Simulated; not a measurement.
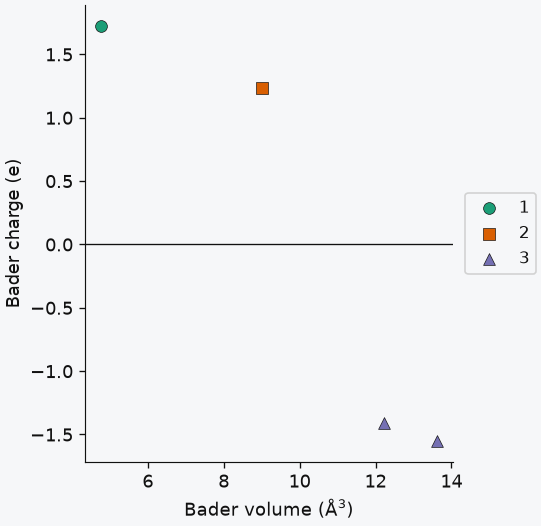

Bader charges of the atoms (positive: electrons lost), against the volumes of their basins.

System: MgZnO₂, space group P4/mmm, 4 atoms in the cell.

Level of theory: DFT PBE, scalar-relativistic, plane waves, PAW, no spin polarisation, 10×10×6 k mesh, 420 eV cutoff, Gaussian smearing of 0.02 eV.

> Which number is which element?

1 is Mg; 2 is Zn; 3 is O. The Bader charges are Mg +1.73 e, Zn +1.23 e and O from −1.55 to −1.41 e.

The structure is an invented one, so it need not be a known or stable phase.

The PBE single point behind this (4 atoms in its input) took 34 s (wall time) on one thread of Intel Xeon Platinum 8488C (Sapphire Rapids), with a peak memory of 0.44 GiB. The host was shared with other jobs. The program was a development build.
